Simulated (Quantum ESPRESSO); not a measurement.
# MoS₂: geometry relaxation (part 1 of 2)

The run: geometry relaxation of MoS₂ (3 atoms in the cell). Method and program: Kohn-Sham DFT of a periodic cell, PBE, SSSP 1.3 efficiency PBE, no spin polarisation (Quantum ESPRESSO 7.5).

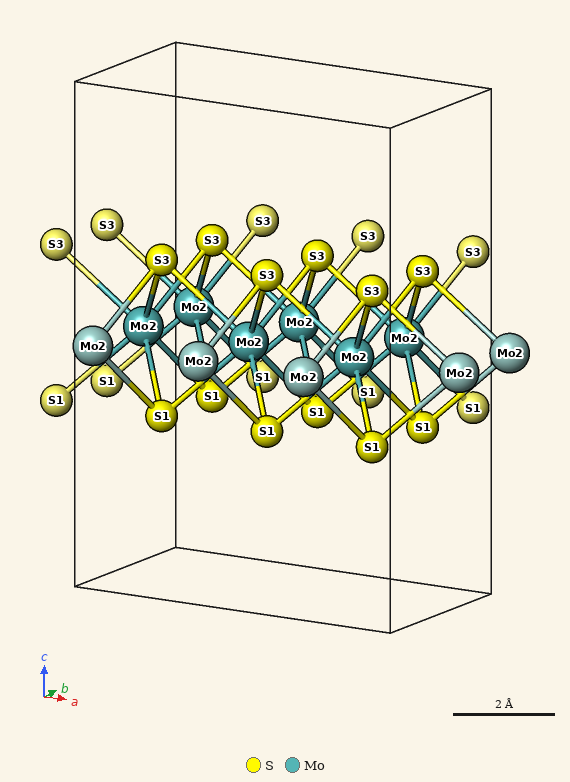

The starting structure (ball-and-stick view of the 3 × 2 repeat of the cell, with the vacuum cut short, seen slightly off an axis; neighbours outside the cell are drawn fainter; atoms are numbered from 1 in the order of the input).

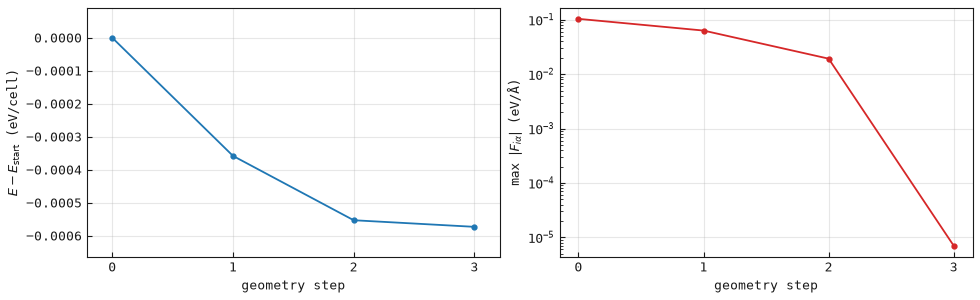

Progress of the relaxation, step by step (steps are counted from 0). After 3 geometry steps the energy has fallen by 0.6 meV per cell of the calculation. The largest force component goes from 0.1 to under 0.0001 eV/Å. The largest moves, 0.006 Å, are those of S1 and S3. Mo stays in place. The cell stays as it was. (Atoms are counted from 1 in the order of the input.)

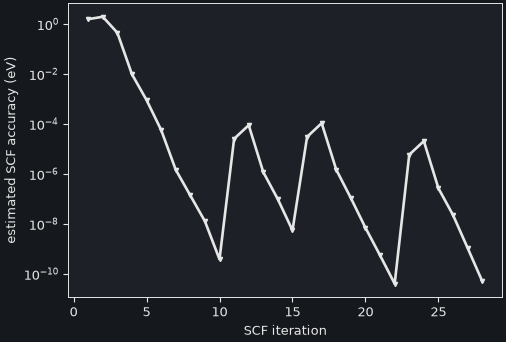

Convergence of the self-consistent field: estimated SCF accuracy against the iteration. The field takes 28 iterations in all.

The input that produced these results follows, with the program's output.

## The input
```
&CONTROL
  calculation = 'relax'
  prefix = 'pwscf'
  outdir = './tmp'
  pseudo_dir = './pseudo'
  tprnfor = .true.
  disk_io = 'low'
  nstep = 40
  forc_conv_thr = 0.0004
  etot_conv_thr = 1d-05
/
&SYSTEM
  ibrav = 0
  nat = 3
  ntyp = 2
  ecutwfc = 60
  ecutrho = 440
  nbnd = 20
  occupations = 'smearing'
  smearing = 'gaussian'
  degauss = 0.00146997
/
&ELECTRONS
  conv_thr = 6d-10
  electron_maxstep = 120
  mixing_beta = 0.5
/
&IONS
  ion_dynamics = 'bfgs'
/
ATOMIC_SPECIES
S     32.0600 s_pbe_v1.4.uspp.F.UPF
Mo    95.9500 Mo_ONCV_PBE-1.0.oncvpsp.upf
CELL_PARAMETERS angstrom
   3.1610000000    0.0000000000    0.0000000000
  -1.5805000000    2.7375063014    0.0000000000
   0.0000000000    0.0000000000   21.1300000000
ATOMIC_POSITIONS crystal
S      0.6666666667    0.3333333333    0.4259346900
Mo     0.3333333333    0.6666666667    0.5000000000
S      0.6666666667    0.3333333333    0.5740653100
K_POINTS automatic
10 10 1 0 0 0
```

Launched with:
```bash
OMP_NUM_THREADS=1 pw.x -in pw.in > pw.out
```

## Log
```
This program is part of the open-source Quantum ESPRESSO suite
     for quantum simulation of materials; please cite
         "P. Giannozzi et al., J. Phys.:Condens. Matter 21 395502 (2009);
         "P. Giannozzi et al., J. Phys.:Condens. Matter 29 465901 (2017);
         "P. Giannozzi et al., J. Chem. Phys. 152 154105 (2020);
          URL
     in publications or presentations arising from this work. More details at

     Message from routine setup:
     using ibrav=0 with symmetry is DISCOURAGED, use correct ibrav instead

     G-vector sticks info
     --------------------
     sticks:   dense  smooth     PW     G-vecs:    dense   smooth      PW
     Sum        1069     583    163               192087    77483   12173

     Using Slab Decomposition

     bravais-lattice index     =            0
     lattice parameter (alat)  =       5.9734  a.u.
     unit-cell volume          =    1233.8879 (a.u.)^3
     number of atoms/cell      =            3
     number of atomic types    =            2
     number of electrons       =        26.00
     number of Kohn-Sham states=           20
     kinetic-energy cutoff     =      60.0000  Ry
     charge density cutoff     =     440.0000  Ry
     scf convergence threshold =      6.0E-10
     mixing beta               =       0.5000
     number of iterations used =            8  plain     mixing
     energy convergence thresh.=      1.0E-05
     force convergence thresh. =      4.0E-04
     Exchange-correlation= PBE
                           (   1   4   3   4   0   0   0)
     nstep                     =           40

     celldm(1)=   5.973424  celldm(2)=   0.000000  celldm(3)=   0.000000
     celldm(4)=   0.000000  celldm(5)=   0.000000  celldm(6)=   0.000000

     crystal axes: (cart. coord. in units of alat)
               a(1) = (   1.000000   0.000000   0.000000 )
               a(2) = (  -0.500000   0.866025   0.000000 )
               a(3) = (   0.000000   0.000000   6.684593 )

     reciprocal axes: (cart. coord. in units 2 pi/alat)
               b(1) = (  1.000000  0.577350 -0.000000 )
               b(2) = (  0.000000  1.154701  0.000000 )
               b(3) = (  0.000000 -0.000000  0.149598 )

     PseudoPot. # 1 for S  read from file:
     s_pbe_v1.4.uspp.F.UPF
     Pseudo is Ultrasoft + core correction, Zval =  6.0
     Generated by new atomic code, or converted to UPF format
     Using radial grid of  907 points,  6 beta functions with:
                l(1) =   0
                l(2) =   0
                l(3) =   1
                l(4) =   1
                l(5) =   2
                l(6) =   2
     Q(r) pseudized with  8 coefficients,  rinner =    1.300   1.300   1.300
                                                       1.300   1.300

     PseudoPot. # 2 for Mo read from file:
     Mo_ONCV_PBE-1.0.oncvpsp.upf
     Pseudo is Norm-conserving, Zval = 14.0
     Generated using ONCVPSP code by D. R. Hamann
     Using radial grid of 1526 points,  6 beta functions with:
                l(1) =   0
                l(2) =   0
                l(3) =   1
                l(4) =   1
                l(5) =   2
                l(6) =   2

     atomic species   valence    mass     pseudopotential
     S                 6.00    32.06000     S ( 1.00)
     Mo               14.00    95.95000     Mo( 1.00)

     12 Sym. Ops. (no inversion) found

   Cartesian axes

     site n.     atom                  positions (alat units)
         1        S      tau(   1) = (   0.5000000   0.2886751   2.8472003  )
         2        Mo     tau(   2) = (  -0.0000000   0.5773503   3.3422967  )
         3        S      tau(   3) = (   0.5000000   0.2886751   3.8373932  )

     number of k points=    14  Gaussian smearing, width (Ry)=  0.0015
                       cart. coord. in units 2pi/alat
        k(    1) = (   0.0000000   0.0000000   0.0000000), wk =   0.0200000
        k(    2) = (   0.0000000   0.1154701   0.0000000), wk =   0.1200000
        k(    3) = (   0.0000000   0.2309401   0.0000000), wk =   0.1200000
        k(    4) = (   0.0000000   0.3464102   0.0000000), wk =   0.1200000
        k(    5) = (   0.0000000   0.4618802   0.0000000), wk =   0.1200000
        k(    6) = (   0.0000000  -0.5773503   0.0000000), wk =   0.0600000
        k(    7) = (   0.1000000   0.1732051   0.0000000), wk =   0.1200000
        k(    8) = (   0.1000000   0.2886751   0.0000000), wk =   0.2400000
        k(    9) = (   0.1000000   0.4041452   0.0000000), wk =   0.2400000
        k(   10) = (   0.1000000   0.5196152   0.0000000), wk =   0.2400000
        k(   11) = (   0.2000000   0.3464102   0.0000000), wk =   0.1200000
        k(   12) = (   0.2000000   0.4618802   0.0000000), wk =   0.2400000
        k(   13) = (   0.2000000   0.5773503   0.0000000), wk =   0.1200000
        k(   14) = (   0.3000000   0.5196152   0.0000000), wk =   0.1200000

     Dense  grid:   192087 G-vectors     FFT dimensions: (  40,  40, 270)

     Smooth grid:    77483 G-vectors     FFT dimensions: (  30,  30, 200)

     Initial potential from superposition of free atoms

     starting charge      25.9989, renormalised to      26.0000

     negative rho (up, down):  4.959E-06 0.000E+00
     Starting wfcs are   18 randomized atomic wfcs +    2 random wfcs

     Self-consistent Calculation

     iteration #  1     ecut=    60.00 Ry     beta= 0.50
     Davidson diagonalization with overlap
     ethr =  1.00E-02,  avg # of iterations =  6.1

     Threshold (ethr) on eigenvalues was too large:
     Diagonalizing with lowered threshold

     Davidson diagonalization with overlap
     ethr =  4.34E-04,  avg # of iterations =  1.9

     negative rho (up, down):  1.706E-06 0.000E+00

     total energy              =    -185.50369345 Ry
     estimated scf accuracy    <       0.12036658 Ry

     iteration #  2     ecut=    60.00 Ry     beta= 0.50
     Davidson diagonalization with overlap
     ethr =  4.63E-04,  avg # of iterations =  7.4

     negative rho (up, down):  6.594E-06 0.000E+00

     total energy              =    -185.50406299 Ry
     estimated scf accuracy    <       0.14954704 Ry

     iteration #  3     ecut=    60.00 Ry     beta= 0.50
     Davidson diagonalization with overlap
     ethr =  4.63E-04,  avg # of iterations =  2.0

     negative rho (up, down):  5.975E-06 0.000E+00

     total energy              =    -185.53315579 Ry
     estimated scf accuracy    <       0.03353209 Ry

     iteration #  4     ecut=    60.00 Ry     beta= 0.50
     Davidson diagonalization with overlap
     ethr =  1.29E-04,  avg # of iterations =  1.2

     negative rho (up, down):  6.569E-06 0.000E+00

     total energy              =    -185.53721822 Ry
     estimated scf accuracy    <       0.00076650 Ry

     iteration #  5     ecut=    60.00 Ry     beta= 0.50
     Davidson diagonalization with overlap
     ethr =  2.95E-06,  avg # of iterations =  7.5

     negative rho (up, down):  7.108E-06 0.000E+00

     total energy              =    -185.53730546 Ry
     estimated scf accuracy    <       0.00006805 Ry

     iteration #  6     ecut=    60.00 Ry     beta= 0.50
     Davidson diagonalization with overlap
     ethr =  2.62E-07,  avg # of iterations =  2.0

     negative rho (up, down):  7.412E-06 0.000E+00

     total energy              =    -185.53732262 Ry
     estimated scf accuracy    <       0.00000433 Ry

     iteration #  7     ecut=    60.00 Ry     beta= 0.50
     Davidson diagonalization with overlap
     ethr =  1.67E-08,  avg # of iterations =  3.7

     negative rho (up, down):  7.551E-06 0.000E+00

     total energy              =    -185.53732425 Ry
     estimated scf accuracy    <       0.00000011 Ry

     iteration #  8     ecut=    60.00 Ry     beta= 0.50
     Davidson diagonalization with overlap
     ethr =  4.08E-10,  avg # of iterations =  4.2

     negative rho (up, down):  7.599E-06 0.000E+00

     total energy              =    -185.53732434 Ry
     estimated scf accuracy    <       0.00000001 Ry

     iteration #  9     ecut=    60.00 Ry     beta= 0.50
     Davidson diagonalization with overlap
     ethr =  4.58E-11,  avg # of iterations =  3.2

     negative rho (up, down):  7.623E-06 0.000E+00

     total energy              =    -185.53732435 Ry
     estimated scf accuracy    <          9.9E-10 Ry

     iteration # 10     ecut=    60.00 Ry     beta= 0.50
     Davidson diagonalization with overlap
     ethr =  3.79E-12,  avg # of iterations =  2.6

     negative rho (up, down):  7.645E-06 0.000E+00

     End of self-consistent calculation

          k = 0.0000 0.0000 0.0000 (  9741 PWs)   bands (ev):

   -62.0131 -36.1749 -35.9475 -35.9475 -15.3285 -14.0165  -6.8467  -3.7720
    -3.7720  -3.0015  -2.6439  -2.6439  -1.2333   1.6508   1.6508   1.8881
     1.8881   4.1972   4.3935   4.8755

          k = 0.0000 0.1155 0.0000 (  9747 PWs)   bands (ev):

   -62.0092 -36.1673 -35.9866 -35.9564 -15.1778 -13.9544  -6.6764  -4.0976
    -3.6138  -3.5957  -2.8783  -2.2909  -1.3047   1.4765   1.4968   1.7224
     1.9040   4.4365   4.5913   5.1351

          k = 0.0000 0.2309 0.0000 (  9699 PWs)   bands (ev):

   -61.9990 -36.1471 -36.0877 -35.9795 -14.7597 -13.7826  -6.3018  -4.7557
    -4.3882  -3.3847  -3.1891  -2.3382  -1.6581   1.0327   1.3785   1.5428
     2.4242   5.0119   5.1616   5.7220

          k = 0.0000 0.3464 0.0000 (  9677 PWs)   bands (ev):

   -61.9863 -36.2105 -36.1221 -36.0079 -14.1799 -13.5479  -6.3140  -5.1700
    -5.0708  -3.8829  -2.7139  -2.6543  -2.1253   1.0812   1.1237   2.0740
     2.8689   5.8101   6.0033   6.6018

          k = 0.0000 0.4619 0.0000 (  9676 PWs)   bands (ev):

   -61.9760 -36.3082 -36.1017 -36.0308 -13.6336 -13.3346  -6.7772  -5.7858
    -5.1705  -4.2229  -2.9969  -2.2413  -2.0438   1.0919   1.4187   2.5726
     3.1135   5.7154   6.5666   6.6827

          k = 0.0000-0.5774 0.0000 (  9676 PWs)   bands (ev):

   -61.9721 -36.3451 -36.0940 -36.0395 -13.3977 -13.2462  -7.0074  -6.0241
    -5.2799  -4.3419  -3.0882  -2.0982  -1.8175   1.1390   1.6492   2.7376
     3.1852   5.0018   6.7007   7.0844

          k = 0.1000 0.1732 0.0000 (  9705 PWs)   bands (ev):

   -62.0022 -36.1533 -36.0538 -35.9752 -14.8930 -13.8370  -6.3919  -4.5754
    -4.0953  -3.4417  -3.3439  -2.1105  -1.5206   1.0973   1.3419   1.4558
     2.3577   4.8387   4.9776   5.5446

          k = 0.1000 0.2887 0.0000 (  9692 PWs)   bands (ev):

   -61.9907 -36.1589 -36.1307 -36.0078 -14.3909 -13.6307  -6.1587  -5.0026
    -4.7705  -4.0843  -3.0206  -2.2706  -1.9385   0.8365   1.2991   1.5739
     2.8874   5.5556   5.7063   6.2911

          k = 0.1000 0.4041 0.0000 (  9674 PWs)   bands (ev):

   -61.9792 -36.2619 -36.1081 -36.0407 -13.8168 -13.3985  -6.4683  -5.5659
    -5.0291  -4.3270  -2.9452  -2.6953  -1.9528   0.9615   1.3883   2.1240
     3.1536   6.3022   6.5991   6.7852

          k = 0.1000 0.5196 0.0000 (  9684 PWs)   bands (ev):

   -61.9721 -36.3247 -36.0940 -36.0609 -13.4079 -13.2381  -6.8088  -6.0695
    -5.1898  -4.3657  -3.0194  -2.8215  -1.6563   1.1396   1.6510   2.6253
     3.0652   5.3571   7.2423   7.3530

          k = 0.2000 0.3464 0.0000 (  9707 PWs)   bands (ev):

   -61.9804 -36.2312 -36.1105 -36.0577 -13.8862 -13.4200  -6.2605  -5.4191
    -4.8958  -4.5326  -3.4180  -2.4178  -1.9487   0.8438   1.4364   1.7393
     3.2773   6.3596   6.5491   7.1920

          k = 0.2000 0.4619 0.0000 (  9664 PWs)   bands (ev):

   -61.9721 -36.2818 -36.1054 -36.0940 -13.4241 -13.2248  -6.4166  -6.1358
    -4.9097  -4.4327  -3.8532  -2.8611  -1.6769   1.0583   1.7044   2.0350
     3.4275   6.1385   7.3529   7.4827

          k = 0.2000 0.5774 0.0000 (  9644 PWs)   bands (ev):

   -61.9689 -36.2995 -36.1252 -36.0877 -13.2307 -13.1427  -6.4477  -6.4132
    -5.1197  -4.2912  -3.9019  -3.1369  -1.4214   0.9274   2.0610   2.1629
     3.4526   5.5331   7.6178   8.0970

          k = 0.3000 0.5196 0.0000 (  9647 PWs)   bands (ev):

   -61.9677 -36.2637 -36.1761 -36.0853 -13.1654 -13.1014  -6.5698  -6.0499
    -5.0217  -4.6540  -4.1810  -3.2437  -1.2991   0.7094   1.9087   2.2797
     3.7265   6.0228   6.7106   8.2414

     the Fermi energy is    -0.3904 ev

!    total energy              =    -185.53732435 Ry
     estimated scf accuracy    <          2.9E-11 Ry
     smearing contrib. (-TS)   =      -0.00000000 Ry
     internal energy E=F+TS    =    -185.53732435 Ry

     The total energy is F=E-TS. E is the sum of the following terms:
     one-electron contribution =   -1226.58691872 Ry
     hartree contribution      =     613.06410275 Ry
     xc contribution           =     -32.58951296 Ry
     ewald contribution        =     460.57500460 Ry

     convergence has been achieved in  10 iterations

     negative rho (up, down):  7.645E-06 0.000E+00

     Forces acting on atoms (cartesian axes, Ry/au):

     atom    1 type  1   force =    -0.00000000   -0.00000000   -0.00404589
     atom    2 type  2   force =    -0.00000000   -0.00000000    0.00000000
     atom    3 type  1   force =    -0.00000000   -0.00000000    0.00404589

     Total force =     0.005722     Total SCF correction =     0.000002

     BFGS Geometry Optimization
     Energy error            =      3.3E-05 Ry
     Gradient error          =      4.0E-03 Ry/Bohr

     number of scf cycles    =   1
     number of bfgs steps    =   0

     energy             new  =    -185.5373243465 Ry

     new trust radius        =       0.0040458896 bohr
     new conv_thr            =       0.0000000006 Ry

ATOMIC_POSITIONS (crystal)
S                0.6666666667        0.3333333333        0.4258333652
Mo               0.3333333333        0.6666666667        0.5000000000
S                0.6666666667        0.3333333333        0.5741666348

     NEW-OLD atomic charge density approx. for the potential

     negative rho (up, down):  7.555E-06 0.000E+00

     Self-consistent Calculation

     iteration #  1     ecut=    60.00 Ry     beta= 0.50
     Davidson diagonalization with overlap
     ethr =  1.00E-06,  avg # of iterations =  2.7

     Threshold (ethr) on eigenvalues was too large:
     Diagonalizing with lowered threshold

     Davidson diagonalization with overlap
     ethr =  9.47E-09,  avg # of iterations =  4.4

     negative rho (up, down):  7.596E-06 0.000E+00

     total energy              =    -185.53734993 Ry
     estimated scf accuracy    <       0.00000194 Ry

     iteration #  2     ecut=    60.00 Ry     beta= 0.50
     Davidson diagonalization with overlap
     ethr =  7.47E-09,  avg # of iterations =  2.1

     negative rho (up, down):  7.637E-06 0.000E+00

     total energy              =    -185.53734975 Ry
     estimated scf accuracy    <       0.00000671 Ry

     iteration #  3     ecut=    60.00 Ry     beta= 0.50
     Davidson diagonalization with overlap
     ethr =  7.47E-09,  avg # of iterations =  2.0

     negative rho (up, down):  7.636E-06 0.000E+00

     total energy              =    -185.53735068 Ry
     estimated scf accuracy    <       0.00000009 Ry

     iteration #  4     ecut=    60.00 Ry     beta= 0.50
     Davidson diagonalization with overlap
     ethr =  3.49E-10,  avg # of iterations =  2.1

     negative rho (up, down):  7.644E-06 0.000E+00

     total energy              =    -185.53735069 Ry
     estimated scf accuracy    <          7.2E-09 Ry

     iteration #  5     ecut=    60.00 Ry     beta= 0.50
     Davidson diagonalization with overlap
     ethr =  2.78E-11,  avg # of iterations =  2.7

     negative rho (up, down):  7.653E-06 0.000E+00

     End of self-consistent calculation

          k = 0.0000 0.0000 0.0000 (  9741 PWs)   bands (ev):

   -62.0130 -36.1740 -35.9461 -35.9461 -15.3204 -14.0157  -6.8393  -3.7582
    -3.7582  -3.0058  -2.6331  -2.6331  -1.2396   1.6510   1.6510   1.8829
     1.8829   4.1960   4.3931   4.8750

          k = 0.0000 0.1155 0.0000 (  9747 PWs)   bands (ev):

   -62.0091 -36.1664 -35.9851 -35.9550 -15.1698 -13.9533  -6.6688  -4.0845
    -3.6002  -3.5923  -2.8675  -2.2887  -1.3100   1.4763   1.4913   1.7177
     1.9034   4.4354   4.5909   5.1343

          k = 0.0000 0.2309 0.0000 (  9699 PWs)   bands (ev):

   -61.9989 -36.1463 -36.0861 -35.9781 -14.7518 -13.7806  -6.2928  -4.7454
    -4.3829  -3.3739  -3.1763  -2.3399  -1.6604   1.0265   1.3752   1.5415
     2.4212   5.0110   5.1613   5.7213

          k = 0.0000 0.3464 0.0000 (  9677 PWs)   bands (ev):

   -61.9862 -36.2087 -36.1213 -36.0065 -14.1721 -13.5446  -6.3032  -5.1650
    -5.0651  -3.8719  -2.7173  -2.6431  -2.1245   1.0759   1.1227   2.0708
     2.8633   5.8097   6.0032   6.6008

          k = 0.0000 0.4619 0.0000 (  9676 PWs)   bands (ev):

   -61.9760 -36.3063 -36.1010 -36.0293 -13.6257 -13.3300  -6.7689  -5.7821
    -5.1647  -4.2118  -3.0006  -2.2324  -2.0421   1.0937   1.4164   2.5681
     3.1059   5.7149   6.5658   6.6774

          k = 0.0000-0.5774 0.0000 (  9676 PWs)   bands (ev):
```

Cost: the PBE relaxation behind this (3 atoms in its input) needed 3.7 min on one thread of AMD EPYC 7R43 (Zen 3). The host was shared, so the time is rough.
